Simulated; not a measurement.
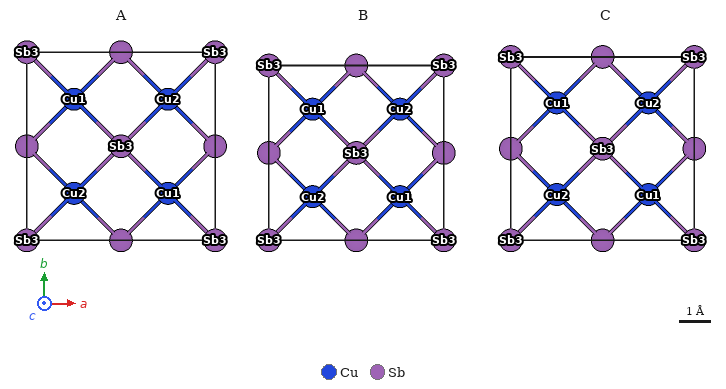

3 geometries from one relaxation of a crystal of Cu2Sb (a generated structure, set up in Fm-3m) (coarse preliminary run), in shuffled order. The picture is a ball-and-stick view of the conventional cell (4 times the calculation's cell), seen along the c axis. Lengths and directions refer to the drawn axes.

These are results of DFT PBE, scalar-relativistic, plane waves, PAW, not measurements. (plane-wave cutoff 420 eV; k-point mesh 6 × 6 × 6; occupations gaussian; smearing width 0.1 eV; no spin polarisation; cell and atoms relaxed; force threshold 0.04 eV/Å; at most 70 steps)

Order the frames from highest to lowest energy.

B, C, A. They are steps 0, 1, 4, at +289 meV per atom, +33.8 meV per atom relative to the last. The atoms keep their places relative to the cell (all moves are under 0.005 Å). Cell: a = b = c 5.648 → 6.077 Å (+7.6 %). Volume +24.5 %. Some distances before and after: Cu1–Sb3 2.446 → 2.631 Å. The space group stays Fm-3m (No. 225). Over 3 accepted moves (4 points after the start) the energy falls by 289 meV per atom. All forces vanish by symmetry, so only the cell relaxes. The pressure goes from 30.88 to 0.25 GPa. The SCF was repeated once at an unchanged geometry on a basis and grid sized afresh for the cell, which shifted the energy by 4.1 meV per atom at most.

Time and hardware: the PBE cell relaxation behind this (3 atoms in its input) took 7.8 s (wall time) on one thread of Arm Neoverse V2, with a peak memory of 0.34 GiB. The command was `dft run input.yaml --threads 1 --pin off --max-ram 2560MiB --backend cpu --events-out ev --progress --plain --runs-dir out`. The host was shared, and the program was a development build.
